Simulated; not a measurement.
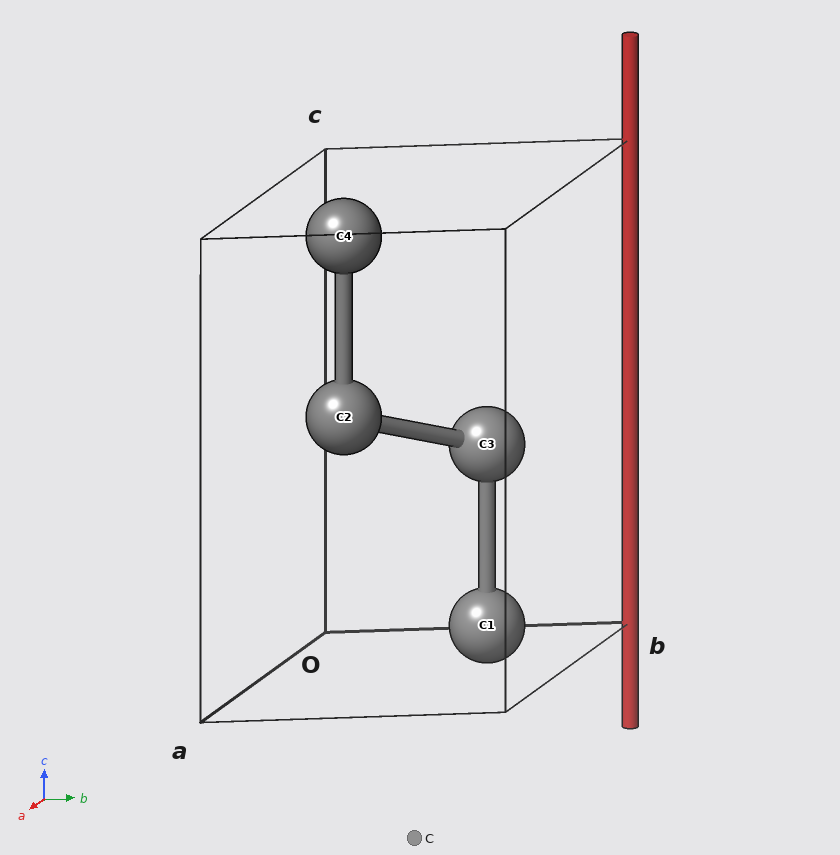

Crystal: C, the input geometry of an electronic-structure calculation (not necessarily at equilibrium). The coloured rod is the axis of a symmetry operation of the crystal. All values are computed from the atomic coordinates in the standard setting (tolerance 0.002 Å).

a = 2.499 Å, b = 2.499 Å, c = 4.161 Å, α = 90.00°, β = 90.00°, γ = 120.00°.

```csv
atom,x,y,z
C1,0.3333,0.6667,0.0628
C2,0.6667,0.3333,0.5628
C3,0.3333,0.6667,0.4372
C4,0.6667,0.3333,0.9372
```

Take the operation x, y, z → y−1, −x+y, z+1/2.

**What kind of operation is it, and where does it lie?**

It is a 6₃ screw rotation with translation (0, 0, 1/2), about the line along [0 0 1] through (0, 1, 1/2).

**Onto which atom does it carry each atom (up to whole multiples of a, b and c)?**

C1 → C2, C2 → C1, C3 → C4, C4 → C3.

Run time: the run behind this (4 atoms in its input) took 0.87 s of wall time on 2 threads of Intel Xeon Platinum 8488C (Sapphire Rapids). The host was shared, so the time is rough. The program was a development build.
